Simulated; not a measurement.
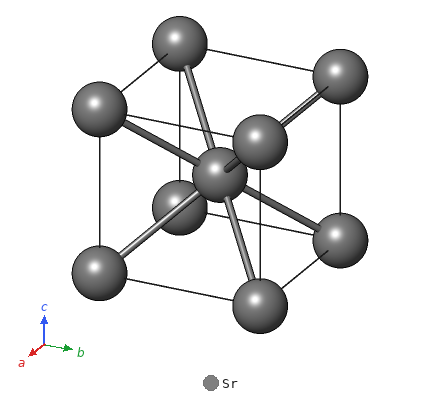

Sr (Im-3m, No. 229): the input geometry of a calculation; the starting structure was generated, so it need not be a known form of this composition.

```cif
data_structure
_symmetry_space_group_name_H-M 'P 1'
_symmetry_Int_Tables_number 1
_cell_length_a 4.6823
_cell_length_b 4.6823
_cell_length_c 4.6823
_cell_angle_alpha 90.000
_cell_angle_beta 90.000
_cell_angle_gamma 90.000
_cell_volume 102.66
loop_
_atom_site_label
_atom_site_type_symbol
_atom_site_fract_x
_atom_site_fract_y
_atom_site_fract_z
_atom_site_occupancy
Sr1 Sr 0.00000 0.00000 0.00000 1
Sr2 Sr 0.50000 0.50000 0.50000 1
```

### What will a HAADF-like image along [211] show? The image is simulated as a sum over atoms of Z^1.6, blurred by a 0.97 Å probe (no channelling). The probe carries 15 % of its weight in a tail 2.5 times as wide. The speckle of an amorphous layer was added.

The columns repeat on a rectangular net of 1.35 × 3.31 Å (plane group p2mm). All columns are alike (Sr). The shortest distance between visible columns is 1.35 Å in projection. Along the beam the structure repeats every 11.47 Å (by the cell; the image doesn't show it).

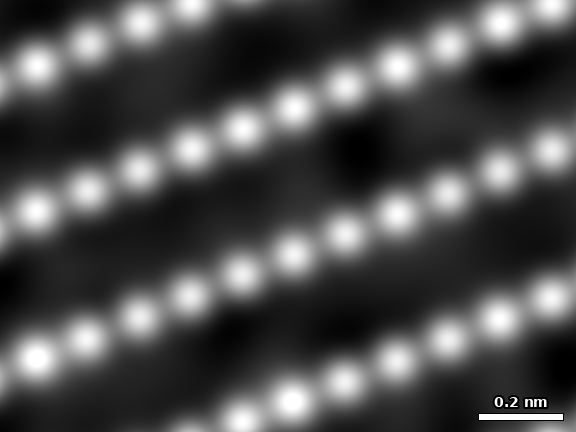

The simulated image.

Timing: the calculation behind this took 1.8 s on 2 threads of Arm Neoverse V1. Command: `dft run input.yaml --threads 2 --pin off --max-ram 5120MiB --backend cpu --events-out ev --progress --plain --runs-dir out`. The host was shared with other jobs. The program was a development build.
